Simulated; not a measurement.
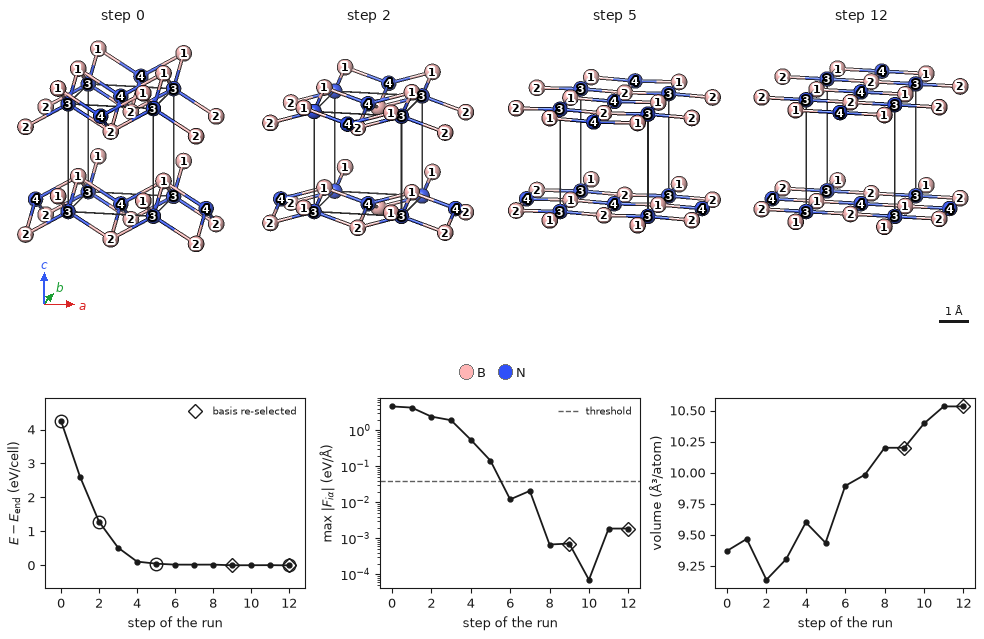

Frames of a relaxation of crystalline BN (built on the litharge_129 type) (coarse preliminary run), marked on the history of the run. A ball-and-stick model of the cell of the calculation, seen slightly off an axis.

Case: litharge type (P4/nmm, No. 129).

Theory: DFT PBE, scalar-relativistic, plane waves, PAW.

The input:
```yaml
crystal:
  lattice:
    - [3.0955931061, 0.0, 0.0]
    - [0.0, 3.0955931061, 0.0]
    - [0.0, 0.0, 3.9115510716]
  atoms:
    - { symbol: B, position: [0.0, 0.5, 0.2351] }
    - { symbol: B, position: [0.5, 0.0, 0.7649] }
    - { symbol: "N", position: [0.0, 0.0, 0.0] }
    - { symbol: "N", position: [0.5, 0.5, 0.0] }
basis:
  ecutwfc: 420
kpoints:
  mp_grid: { grid: [6, 6, 4] }
hamiltonian:
  xc: pbe
scf:
  occupations: { method: gaussian, width: 0.1 }
  lower_state_search: "off"
output:
  forces: true
  stress: true
  eigenvalues: true
relax:
  adjacent_minimum: "off"
  f_tol: 0.04
  max_steps: 70
  cell: { stress_tol: 0.4 }
```

Command:
```bash
dft run input.yaml --threads 1 --pin off --max-ram 2560MiB --backend cpu --events-out ev --progress --plain --runs-dir out
```

Question: Describe the path.

Answer: Over 10 accepted moves (12 points after the start) the energy falls by 4.255 eV per cell of the calculation. The largest force component goes from 4.6 to 0.0019 eV/Å. Pressure: −23.79 GPa at the start and 0.03 GPa at the end. At 2 points the geometry stayed and the basis and grid were re-selected for the new cell (energy shift of 19.1 meV per cell of the calculation at most each time). The largest moves relative to the cell, 0.95 Å, are those of B1 and B2. B2 goes along +c. N stays in place. The drawn cell changes as follows: a = b 3.096 → 3.222 Å (+4.1 %), c 3.912 → 4.059 Å (+3.8 %); the volume changes by +12.4 %. Among the contacts that change: B1–B2 2.859 → 2.278 Å, B1–N3 1.800 → 1.611 Å. Bond angles that change, for instance: N3–B1–N3 118.6° → 180.0°, B1–N3–B1 118.6° → 180.0°, B1–N3–B2 105.1° → 90.0°. The space group (tolerance 0.01 Å) goes from P4/nmm (No. 129) to P4/mmm (No. 123). The run took 16 s on 1 thread of Arm Neoverse V1 (shared host), peak memory 0.29 GiB. Energy changes below include the shifts from bases selected anew. From step 0 to 2: B atoms move most (0.35 Å), volume −2.5 %, energy −2.969 eV per cell of the calculation. From step 2 to 5: B atoms move most (0.46 Å), volume +3.3 %, energy −1.236 eV per cell of the calculation. From step 5 to 12: B atoms move most (0.06 Å), volume +11.6 %, energy −49.4 meV per cell of the calculation.

```
step  E − E(0), meV/atom  largest force component, eV/Å  pressure, GPa  volume, Å³/atom                      note
   0                0.00                         4.6355         -23.79            9.371                          
   1             -410.75                         4.3024         -20.54            9.467                          
   2             -742.27                         2.4177          -7.11            9.138                          
   3             -933.12                         1.9194          -0.62            9.304                          
   4            -1035.99                         0.5535          -4.28            9.600                          
   5            -1051.32                         0.1447           6.26            9.436                          
   6            -1058.34                         0.0121          -0.32            9.894                          
   7            -1058.50                         0.0209           0.00            9.984                          
   8            -1058.25                         0.0007           0.06           10.201                          
   9            -1063.02                         0.0007           0.76           10.201  same geometry, new basis
  10            -1062.72                         0.0001           0.13           10.396                          
  11            -1062.24                         0.0019          -0.04           10.533                          
  12            -1063.66                         0.0019           0.03           10.533  same geometry, new basis
```

Limits of the set-up: the k-point mesh may be coarse for a cell with partly filled bands.
